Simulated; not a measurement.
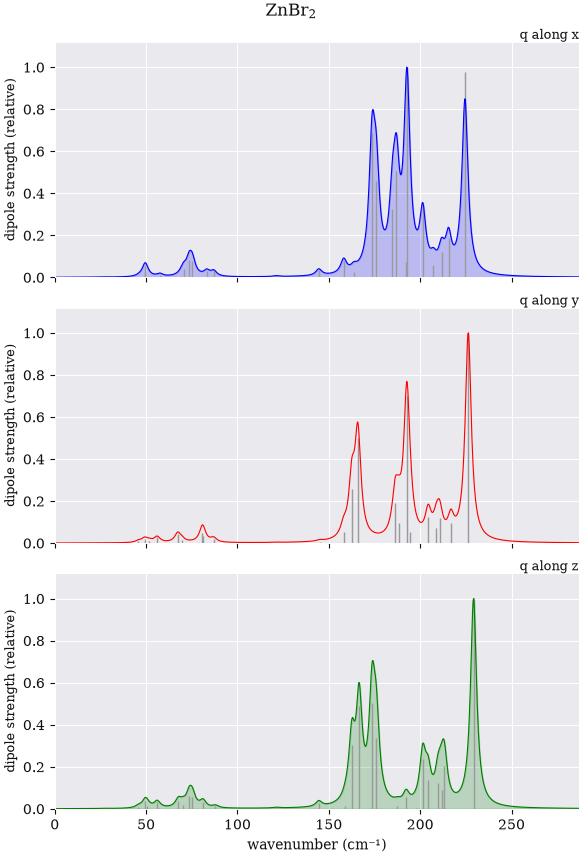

The figure shows the polar optical modes, transverse and longitudinal, for each direction of approach to the zone centre for ZnBr₂, space group P2_1 (No. 4) (cell built by us, not taken from a database). Lines are broadened by Lorentzians of 4 cm⁻¹ full width; each panel is scaled to its strongest line.

Structure:
```
CELL_PARAMETERS angstrom
7.82470 0.00000 0.00050
0.00000 6.60920 0.00000
-1.22547 0.00000 7.76758
ATOMIC_POSITIONS crystal
Zn 0.35924 0.27248 0.05436
Zn 0.64076 0.77248 0.94564
Zn 0.04344 0.97394 0.34794
Zn 0.95656 0.47394 0.65206
Br 0.60107 0.50960 0.15134
Br 0.39893 0.00960 0.84866
Br 0.32915 0.12070 0.33425
Br 0.11875 0.49777 0.94400
Br 0.88125 0.99777 0.05600
Br 0.67085 0.62070 0.66575
Br 0.88441 0.12561 0.55866
Br 0.11559 0.62561 0.44134
```

Computed with an electronic-structure code: optical phonons of an insulator on the approach to the zone centre along x, y and z with the field of polar modes, imaginary frequencies are negative; plane waves with PAW datasets. Level: PBE, no spin polarisation.

- wave cutoff: 420 eV
- k mesh: 4×4×4
- occupations: fixed
- pressure: 0 GPa

The PBE phonon run behind this needed 13 min of wall time on 4 threads of Arm Neoverse V2, with a peak memory of 5 GiB. Launch command: `dft run input.yaml --threads 4 --pin off --max-ram 8192MiB --backend cpu --events-out ev --progress --plain --runs-dir out`. The host was shared, and the program was a development build.
